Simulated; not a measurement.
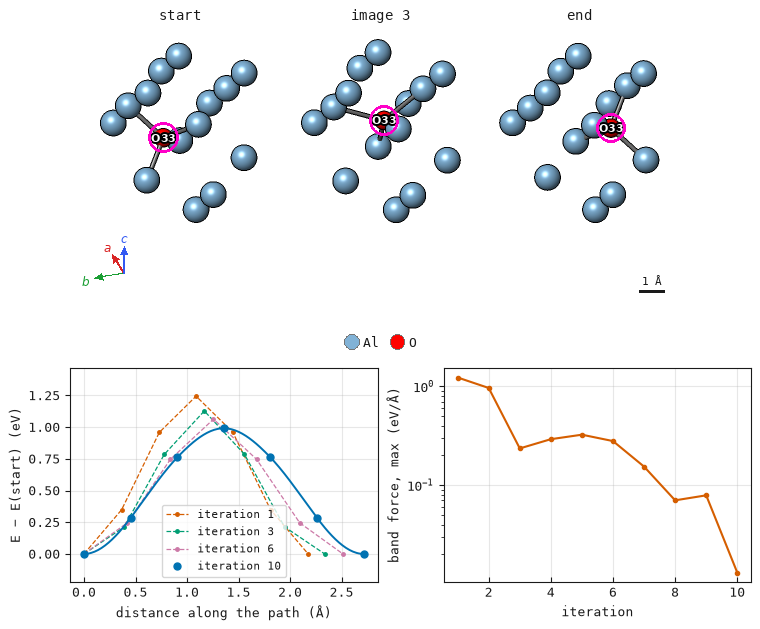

A search for the minimum-energy path of Al with an interstitial O (33 atoms in the cell) by the nudged elastic band. Images are numbered from 0 (start) to 6 (end). The plot follows the band through its iterations. Style: ball-and-stick. Shown: the atoms within 4.0 Å of the middle of the path, from a free direction. The moving atom is ringed, with any periodic copies. Bonds to atoms that aren't drawn are left out.

These are results of an electronic-structure code, DFT PBEsol, scalar-relativistic, plane waves, PAW, not measurements. Run with plane-wave cutoff 420 eV; k-point mesh 2 × 2 × 2; Fermi-Dirac smearing 0.15 eV; 5 movable images; climbing image; force threshold 0.05 eV/Å; iteration limit 51; starting path by image-dependent pair potential.

### How did the profile develop, and is the result final?

The result is final at these settings. The band converged in 10 iterations. The largest component of the band force went from 1.2 to 0.013 eV/Å. The climbing image converged on the top of the path. A check of its curvatures found one unstable direction (−2.3 eV/Å²), as a transition state must have. The first iteration put the highest image at 1.24 eV. The barrier is about 0.99 eV in both directions, with image 3 at the top; the ends have the same energy.

Limits of the set-up: the k-point mesh may be coarse for a cell with partly filled bands; the periodic images lie only 8.1 Å apart, so the values are limited by the cell's size.

Cost: 13 min on 2 threads of Arm Neoverse V2 (shared host), peak memory 2.2 GiB.

PAW datasets: the set soft_1.
